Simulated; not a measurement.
**Single-point calculation, with input and output: AgF**

The run: single-point calculation of AgF (Pm-3m, 2 atoms in the cell). Method and program: DFT, LDA, PAW with the program's default frozen-core files, scalar-relativistic, no spin polarisation.

Its volume is 0.49 times that of the source entry. It belongs to a series of runs on one base structure; here: volume scaled by 0.495, to set the pressure. Figures and captions count atoms from 1; the log counts them from 0 in places.

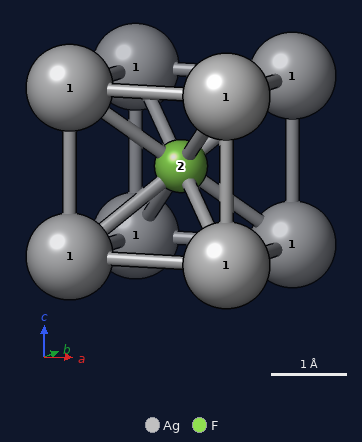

Fig. 1: The structure (ball-and-stick view of the cell of the calculation, seen slightly off an axis; atoms are numbered from 1 in the order of the input). Near neighbours in the crystal (not all of them lie inside the picture): Ag has 6 Ag at 2.30 Å and 8 F at 1.99 Å; F has 8 Ag at 1.99 Å.

## The input
```yaml
crystal:
  lattice:
    - [2.295798651, 0.0, 0.0]
    - [0.0, 2.295798651, 0.0]
    - [0.0, 0.0, 2.295798651]
  atoms:
    - { symbol: Ag, position: [0.0, 0.0, 0.0] }
    - { symbol: F, position: [0.5, 0.5, 0.5] }
kpoints:
  mp_grid: { grid: [16, 16, 16] }
scf:
  occupations: { method: fermi_dirac, width: 0.1 }
hamiltonian:
  xc: lda
  pseudopotentials: { kind: paw }
output:
  forces: true
  stress: true
  eigenvalues: true
```

Run on 2 threads of AMD EPYC (Zen 5), 16 GiB of memory available, shared host.

Run as:
```bash
dft run input.yaml --threads 2 --pin off --max-ram 5120MiB --backend cpu --events-out ev --progress --plain --runs-dir out
```

## Output
```
Engine: dft, x86_64-unknown-linux-gnu
Pseudopotentials: kind: paw
Pseudopotential: Ag, paw, valence charge 19, recommended cutoff 420 eV (normal), Ag.paw
Pseudopotential: F, paw, valence charge 7, recommended cutoff 420 eV (normal), F.paw
Functional definition: SPW92
  exchange = slater_x
  correlation = pw_c
Crystal: 2 atoms, lattice volume = 12.100 Å³
Basis set: ecut = 420 eV, 251 PW (Γ)
Bands: 17, of which v1, the nominal top of the filled ones, is band 13 counted from 1 (12 counted from 0)
Symmetry: 48 space group operations
Space group: Pm-3m (ITA 221), of the structure as read, at distance tolerance 2.3e-5 Å
k-points: 165 of 4096
Non-local potential: Ag, projectors of the file, l = 0: 3, l = 1: 2, l = 2: 2, l = 3: 1
Non-local potential: F, projectors of the file, l = 0: 2, l = 1: 2, l = 2: 1
PAW form: soft (Blöchl's): semilocal exchange-correlation on the pseudo side does not see the compensation charge
PAW frozen core: Ag, regenerated for the run's functional, and the local potential with it (the file was generated under x = pbe(κ = 0.804, μ = 0.2195149727645171), c = pbe(β = 0.06672455060314922))
PAW frozen core: F, regenerated for the run's functional, and the local potential with it (the file was generated under x = pbe(κ = 0.804, μ = 0.2195149727645171), c = pbe(β = 0.06672455060314922))
PAW one-centre angular grid: Ag, 590 points (default); XC on 64 Gauss nodes
PAW one-centre angular grid: F, 110 points (default); XC on 64 Gauss nodes
Initial density: superposition of atomic densities (neutral atoms: chi_scale 0, normalization atom), corrected by the library's trained network
Initial wavefunctions: pseudopotential atomic-orbital guess
Functional: x = slater, c = lda
SCF iter   1: F=—  HF=-8241.074118 eV  |F-HF|=—  |Δ(HF+E_count)|=         —  Δρ=2.77e-2  dr2=3.91e-2  ethr=1.77e-3  ⟨swp⟩=5.0  Hψ=12578  notcnv=0
preconditioner: auto → none  [insulator: Δε(μ)=0.602 eV  Ē_g=24.253 eV  σ=0.100 eV  W_gap=0.79  n_scr=6 (ndim 8)  ℏωp=45.3 eV  f_vac=0.000  D(μ)=0.00/eV (n_scr^D=0)  ε∞_Penn≈4.5]
SCF iter   2: F=—  HF=-8241.066483 eV  |F-HF|=—  |Δ(HF+E_count)|=   7.63e-3  Δρ=1.12e-2  dr2=4.89e-3  ethr=1.50e-4  ⟨swp⟩=2.1  Hψ=6000  notcnv=0
SCF iter   3: F=—  HF=-8241.065270 eV  |F-HF|=—  |Δ(HF+E_count)|=   1.21e-3  Δρ=5.36e-3  dr2=6.77e-4  ethr=1.88e-5  ⟨swp⟩=2.0  Hψ=4549  notcnv=0
SCF iter   4: F=—  HF=-8241.065445 eV  |F-HF|=—  |Δ(HF+E_count)|=   1.75e-4  Δρ=1.61e-3  dr2=8.60e-5  ethr=2.61e-6  ⟨swp⟩=2.6  Hψ=4947  notcnv=0
SCF iter   5: F=—  HF=-8241.065426 eV  |F-HF|=—  |Δ(HF+E_count)|=   1.89e-5  Δρ=1.84e-4  dr2=1.10e-6  ethr=3.31e-7  ⟨swp⟩=2.5  Hψ=4686  notcnv=0
SCF iter   6: F=-8241.065427 eV  HF=-8241.065427 eV  |F-HF|=2.33e-9  |Δ(HF+E_count)|=   6.01e-7  Δρ=1.30e-5  dr2=7.57e-9  ethr=3.85e-10  ⟨swp⟩=5.4  Hψ=12688  notcnv=0
SCF 1 converged in 6 iterations: F = -8241.065427 eV  dr2 = 7.57e-9
  greatest PAW one-centre occupation: 1.003 electrons in one spin orbital (limit 2), on the Ag atom at site 0 (counted from 0), in its partial waves of l = 1
```

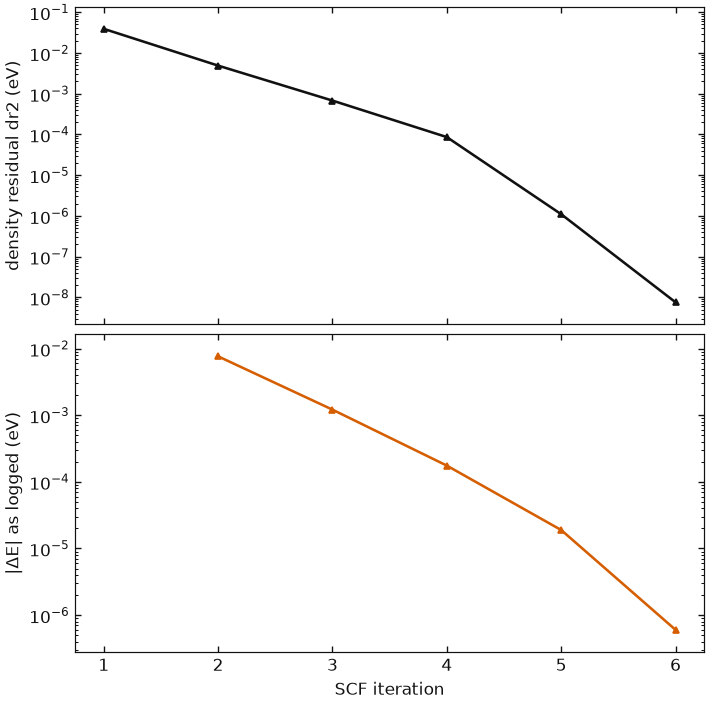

Fig. 2: Convergence of the self-consistent field: density residual dr2 and size of the energy change against the SCF iteration. The residual falls at every step.

```
SCF converged after 6 iterations
Free energy (F): -8241.065427 eV
Harris-Foulkes:  -8241.065427 eV  (|F-HF|=2.33e-9)
Internal energy: -8241.065279 eV  (E = F + TS)
E sigma→0 (E₀):  -8241.065353 eV
Entropy (-TS):   -0.000148 eV (-0.074 meV/atom)
Fermi energy:    34.446366 eV
--- Per-component energies (eV) ---
  E_band       = 196.973196
  E_kinetic    = 778.622378
  E_local      = -1363.730937  (includes V_loc(G=0)·N_el)
  E_nonlocal   = 177.663081
  E_hartree    = 725.823731
  E_xc         = -271.997750
  E_vxc        = -349.191022  (∫ρ·V_xc dr)
  E_paw        = -3971.128313  (= ΣΔE_a)
  E_vpaw       = -498.042821  (= ΣTr[D̂ρ^β])
  E_aug_tail   = 0.002646  (compensation charges beyond the density's cutoff)
  E_ewald      = -4317.158173
  E_core_change = 0.838059  (= ΣΔE_core)
  E_smearing   = -0.000148  (= −TS)
  E_closure    = -0.000000  (closes the sum)
  Σ components = -8241.065427   (vs F -8241.065427, Δ=0.00e0)
--- Forces (eV/Å), atoms counted from 1 ---
  atom   1  Ag    -0.00000000    -0.00000000    -0.00000000
  atom   2  F      0.00000000     0.00000000     0.00000000
  max |Σ_I F_I| component: 1.84e-30 eV/Å
--- Stress (GPa, compression-positive) ---
      503.525231      -0.000000       0.000000
       -0.000000     503.525231       0.000000
        0.000000       0.000000     503.525231
  P = ⅓ Tr σ = 503.5252 GPa (5035.252 kbar)
--- Band table (eV; the first three rows and the last of 165) ---
  k-point 0: bands = ["-58.1968", "-21.4402", "-21.4402", "-21.4402", "3.5655", "23.5969", "23.5969", "25.5548", "25.5548", "25.5548", "31.2800", "31.2800", "31.2800", "34.6066", "54.8521", "54.8521", "59.5837"]
  k-point 1: bands = ["-58.1914", "-21.4886", "-21.4359", "-21.4359", "3.6331", "23.4295", "23.6331", "25.4450", "25.4450", "25.6341", "31.2937", "31.3629", "31.3629", "34.8746", "54.2499", "54.7385", "59.4471"]
  k-point 2: bands = ["-58.1760", "-21.6254", "-21.4237", "-21.4237", "3.8282", "22.8451", "23.7376", "25.1474", "25.1474", "26.0431", "31.3327", "31.5874", "31.5874", "35.5831", "52.8765", "54.3137", "58.9270"]
  k-point 164: bands = ["-57.7873", "-22.2700", "-22.2700", "-22.2700", "7.1150", "18.3436", "18.3436", "18.3436", "33.7242", "33.7242", "33.9424", "33.9424", "33.9424", "43.5016", "43.5016", "43.5016", "61.0392"]
```

## Key numbers

| quantity | value |
| --- | --- |
| outcome | converged |
| space group (tolerance 0.01 Å) | Pm-3m (221) |
| electrons treated | 26 |
| free energy | −8241.0654 eV |
| Fermi energy | 34.446 eV |
| pressure | 503.53 GPa |
| largest force (length of the vector) | under 0.001 eV/Å |
| peak memory | 0.36 GiB |

## Remarks

The cell is under a pressure of 504 GPa at this level, so it is not at its equilibrium volume.

Time and hardware: the run behind this (2 atoms in its input) needed 0.43 s on 2 threads of AMD EPYC 9R45 (Zen 5). The machine was shared, so the time is rough. The program was a development build.
